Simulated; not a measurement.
Single-point calculation, with input and output: ZnGa₂Se₄ (part 2 of 2)

Continued. System: ZnGa₂Se₄ (7 atoms in the cell). Method: DFT, r2SCAN+rVV10, plane waves, PAW, no spin polarisation; cutoff 500 eV, 6×6×6 k-mesh, Fermi–Dirac smearing of 0.03 eV. The structure was built on a prototype by a generator; it need not be a known phase. The geometry comes from this level: r2scan-rvv10.

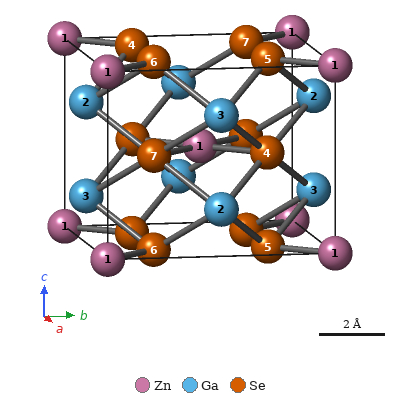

**Figure 1.** The structure (ball-and-stick view of the cell 2 times as large as that of the calculation, set on its symmetry axes, seen slightly off an axis; atoms are numbered from 1 in the order of the input).

## File v_z.tsv
```
# z_ang	v_es[eV]	v_tot[eV]
# format = dft-planar-average/11
# xc	r2scan
# density_cutoff_ev	2500
# datasets	Zn=:simpson_from_first_knot:soft:shift=0	Ga=:simpson_from_first_knot:soft:shift=0	Se=:simpson_from_first_knot:soft:shift=0
# lattice	-3.584332397	3.584332397	2.938861871
# lattice	3.584332397	-3.584332397	2.938861871
# lattice	3.584332397	3.584332397	-2.938861871
# sites	7
# site	30	0.000000000	0.000000000	0.000000000
# site	31	0.000000000	3.584332397	1.469430935
# site	31	3.584332397	0.000000000	1.469430935
# site	34	1.782870434	1.782870434	0.000000000
# site	34	1.801461963	1.801461963	2.938861871
# site	34	1.801461963	-1.801461963	2.938861871
# site	34	-1.801461963	1.801461963	2.938861871
0.000000	3.646297e0	-8.158846e0
0.122069	3.727520e0	-8.013685e0
0.244139	3.972648e0	-7.555707e0
0.366208	4.382667e0	-6.779211e0
0.488278	4.958619e0	-5.721842e0
0.610347	5.719113e0	-4.452328e0
0.732417	6.699041e0	-2.941245e0
0.854486	7.886424e0	-1.211603e0
0.976556	9.127475e0	4.508096e-1
1.098625	1.014751e1	1.797244e0
1.220694	1.075282e1	2.636143e0
1.342764	1.098881e1	2.941743e0
1.464833	1.096118e1	2.836821e0
1.586903	1.067377e1	2.313025e0
1.708972	1.009211e1	1.391857e0
1.831042	9.099716e0	-3.521400e-2
1.953111	7.663206e0	-2.063221e0
2.075181	6.015625e0	-4.397944e0
2.197250	4.479510e0	-6.619134e0
2.319319	3.240498e0	-8.525168e0
2.441389	2.315607e0	-1.011366e1
2.563458	1.651537e0	-1.132997e1
2.685528	1.201748e0	-1.213857e1
2.807597	9.415106e-1	-1.260751e1
2.929667	8.565635e-1	-1.276551e1
3.051736	9.415106e-1	-1.260751e1
3.173806	1.201748e0	-1.213857e1
3.295875	1.651537e0	-1.132997e1
3.417944	2.315607e0	-1.011366e1
3.540014	3.240498e0	-8.525168e0
3.662083	4.479510e0	-6.619134e0
3.784153	6.015625e0	-4.397944e0
3.906222	7.663206e0	-2.063221e0
4.028292	9.099716e0	-3.521400e-2
4.150361	1.009211e1	1.391857e0
4.272431	1.067377e1	2.313025e0
4.394500	1.096118e1	2.836821e0
4.516569	1.098881e1	2.941743e0
4.638639	1.075282e1	2.636143e0
4.760708	1.014751e1	1.797244e0
4.882778	9.127475e0	4.508096e-1
5.004847	7.886424e0	-1.211603e0
5.126917	6.699041e0	-2.941245e0
5.248986	5.719113e0	-4.452328e0
5.371056	4.958619e0	-5.721842e0
5.493125	4.382667e0	-6.779211e0
5.615194	3.972648e0	-7.555707e0
5.737264	3.727520e0	-8.013685e0
```

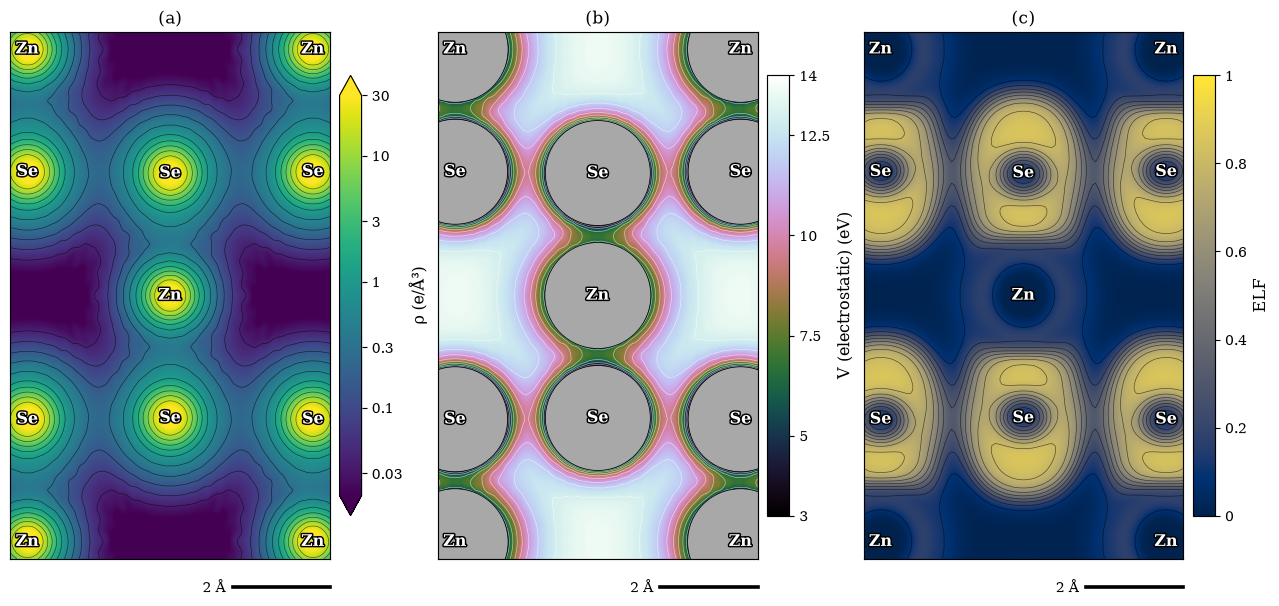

**Figure 2.** (a) valence electron density; (b) electrostatic potential energy of an electron; (c) electron localisation function on the (110) plane of the conventional cell. Grey discs, where drawn, cover atomic cores. Zn–Se (2.52 Å): ρ at the midpoint is about 0.43 e/Å³; the ELF is about 0.60 at the midpoint. Away from the nuclei the density in this plane falls to 0.01 e/Å³ at its lowest. Outside the cores the potential energy rises away from the atoms and is highest about 2.5 Å from the nearest atoms; outside the discs it spans about 10 eV, and its zero is arbitrary. In a PAW calculation such maps are meaningful between the atoms, not at the nuclei.

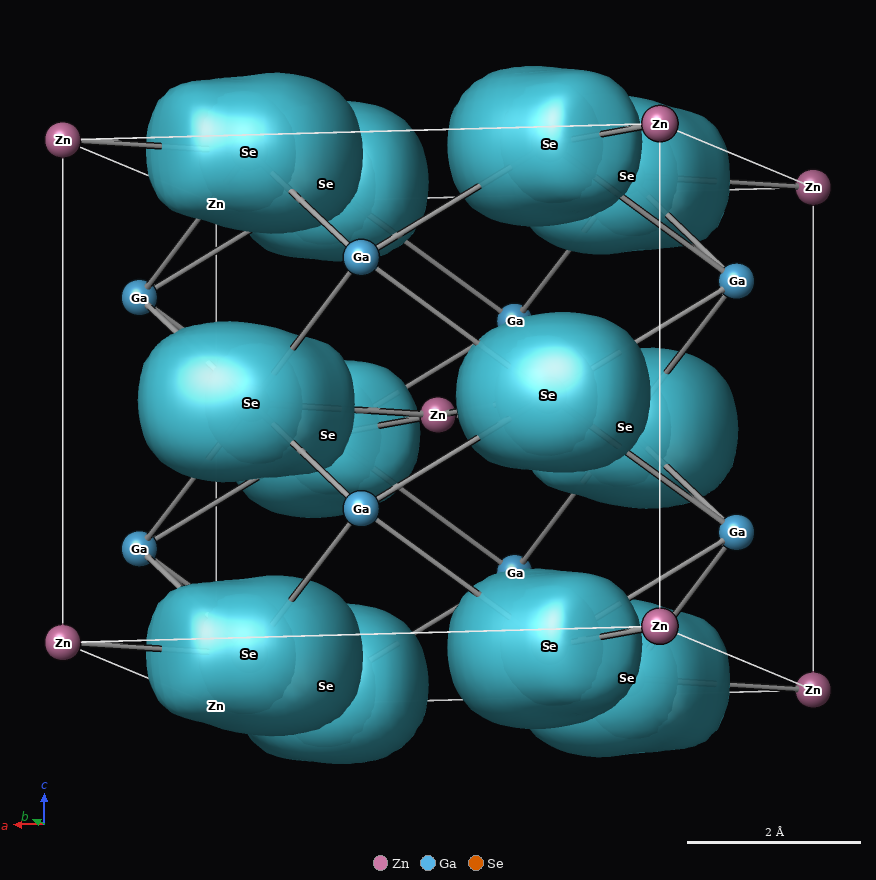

**Figure 3.** Isosurface of the electron localisation function at 0.7 (cyan), seen at an oblique angle. Core shells and regions of very low density are left out. Sticks mark near contacts. The outline is the cell set on symmetry axes. Values along some short contacts: Zn–Se (2.52 Å): the ELF is about 0.60 at the midpoint. Ga–Se (2.93 Å): the ELF peaks at about 0.80 in the valence shell of Se, 0.8 Å from its nucleus, and drops to about 0.25 between the two atoms.

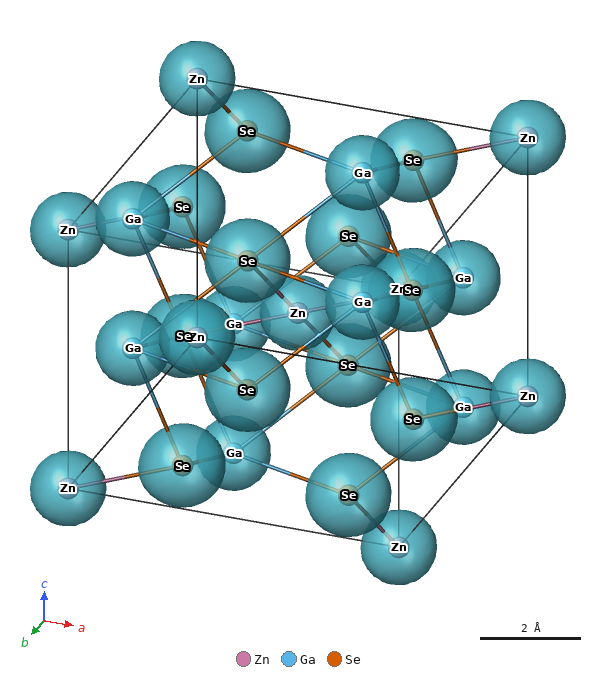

**Figure 4.** Isosurface of the valence charge density (pseudo) at 0.8 e/Å³ (cyan), seen at an oblique angle. Sticks mark near contacts. The outline is the cell set on symmetry axes. At this value the density breaks into separate islands; it holds about 75 % of the electrons treated as valence (semicore included). It is pinched off along the Zn–Se (2.52 Å) and Ga–Se (2.93 Å) contacts. On the grid the lowest density along these lines, outside the cores, is 0.39 e/Å³ (Zn–Se, 2.52 Å) and 0.19 e/Å³ (Ga–Se, 2.93 Å).

This output came from the following input.

## Input
```yaml
crystal:
  lattice:
    - [-3.584332397, 3.584332397, 2.9388618708]
    - [3.584332397, -3.584332397, 2.9388618708]
    - [3.584332397, 3.584332397, -2.9388618708]
  atoms:
    - { symbol: Zn, position: [0.0, 0.0, 0.0] }
    - { symbol: Ga, position: [0.75, 0.25, 0.5] }
    - { symbol: Ga, position: [0.25, 0.75, 0.5] }
    - { symbol: Se, position: [0.2487032781, 0.2487032781, 0.4974065563] }
    - { symbol: Se, position: [0.7512967219, 0.7512967219, 0.5025934437] }
    - { symbol: Se, position: [0.2487032781, 0.7512967219, 0.0] }
    - { symbol: Se, position: [0.7512967219, 0.2487032781, 0.0] }
kpoints:
  mp_grid: { grid: [6, 6, 6] }
  band_path:
    path:
      - [0.0, 0.0, 0.0]
      - [0.0, 0.0, 0.5]
      - [-0.5, 0.5, 0.5]
      - [0.41806675, 0.41806675, -0.41806675]
      - [-0.41806675, 0.58193325, 0.41806675]
      - [0.25, 0.25, 0.25]
      - [0.0, 0.5, 0.0]
    npoints: 1
hamiltonian:
  xc: r2scan
  dispersion: rvv10
scf:
  occupations: { method: fermi_dirac, width: 0.03 }
  n_extra_bands: 5
output:
  forces: true
  stress: true
  eigenvalues: true
  write_density: true
  write_potential: true
  elf: true
  volumetric_format: npy
```

Launch command:
```bash
dft run input.yaml --threads 4 --pin off --max-ram 4608MiB --backend cpu --events-out ev --progress --plain --runs-dir out
```

## Summary

```tsv
quantity	value
outcome	converged
space group (tolerance 0.01 Å)	I4/mmm (139)
electrons treated	102
free energy	−32810.1998 eV
Fermi energy	8.652 eV
band gap	none (metallic)
pressure	0.00 GPa
largest force (length of the vector)	0.001 eV/Å
hardware	4 threads of Arm Neoverse V1, 24 GiB of memory available, shared host
wall time	17 s (CPU time 67 s)
peak memory	1.2 GiB
```
